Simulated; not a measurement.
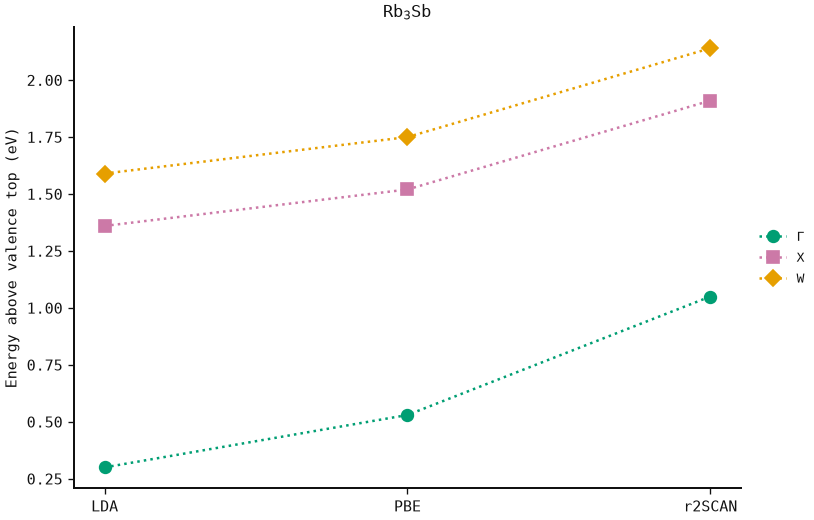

Lowest conduction level at each named k point, counted from the valence-band top at X, by several methods on one cell of Rb₃Sb, space group Fm-3m (No. 225), 4 atoms in the primitive cell, relaxed with r2SCAN; cubic a = 8.836 Å. All runs are without spin-orbit coupling and carry no moments.

| method | program | Γ (eV) | X (eV) | W (eV) |
| --- | --- | --- | --- | --- |
| LDA | unnamed code | 0.30 | 1.36 | 1.59 |
| PBE | unnamed code | 0.53 | 1.52 | 1.75 |
| r2SCAN | unnamed code | 1.05 | 1.91 | 2.14 |

**What does HSE06 give? It was run as: HSE06, built-in PAW set, 4×4×4 k mesh, 420 eV cutoff, fixed occupations.**

HSE06 gives 1.11 eV at Γ, 2.10 eV at X and 2.36 eV at W, which is +0.58 eV from PBE at Γ.

**Does HSE06 shift these levels rigidly from PBE?**

The shifts are +0.58 eV at Γ, +0.58 eV at X and +0.61 eV at W, and at points that aren't plotted +0.62 eV (L) and +0.61 eV (U): over the named points that both runs hold, a spread of 0.04 eV on a mean of 0.60 eV, so one shift describes them well.

**How do the methods rank at Γ?**

From low to high: LDA 0.30, PBE 0.53, r2SCAN 1.05, HSE06 1.11 eV. Too close to rank are r2SCAN against HSE06 (different meshes and cutoffs).

Settings. LDA: built-in PAW set, 6×6×6 k mesh, 420 eV cutoff, fixed occupations. PBE: built-in PAW set, 6×6×6 k mesh, 420 eV cutoff, Fermi-Dirac smearing of 0.02 eV. r2SCAN: built-in PAW set, 6×6×6 k mesh, 500 eV cutoff, fixed occupations.

These are four of the 6 methods that were run on this cell. Spin-orbit coupling is left out, which matters for Sb. The cell was built by a generator and needn't be a form met in nature. LDA, r2SCAN and HSE06: the PAW data sets were made with another functional. LDA, GGA and most meta-GGA functionals understate gaps. HSE06: the k mesh is thin for exact exchange.

Wall time of the runs with 4 atoms in the input: PBE single point, 1.2 s on 4 threads; LDA single point, 2.7 s on 2 threads; r2SCAN single point, 2.8 s on 4 threads; HSE06 single point, 48 s on 4 threads. They ran on Arm Neoverse V1 or Arm Neoverse V2. Launch command of the longest: `dft run input.yaml --threads 4 --pin off --max-ram 4608MiB --backend cpu --events-out ev --progress --plain --runs-dir out`. This isn't a like-for-like benchmark. The hosts were shared, and the program was a development build.
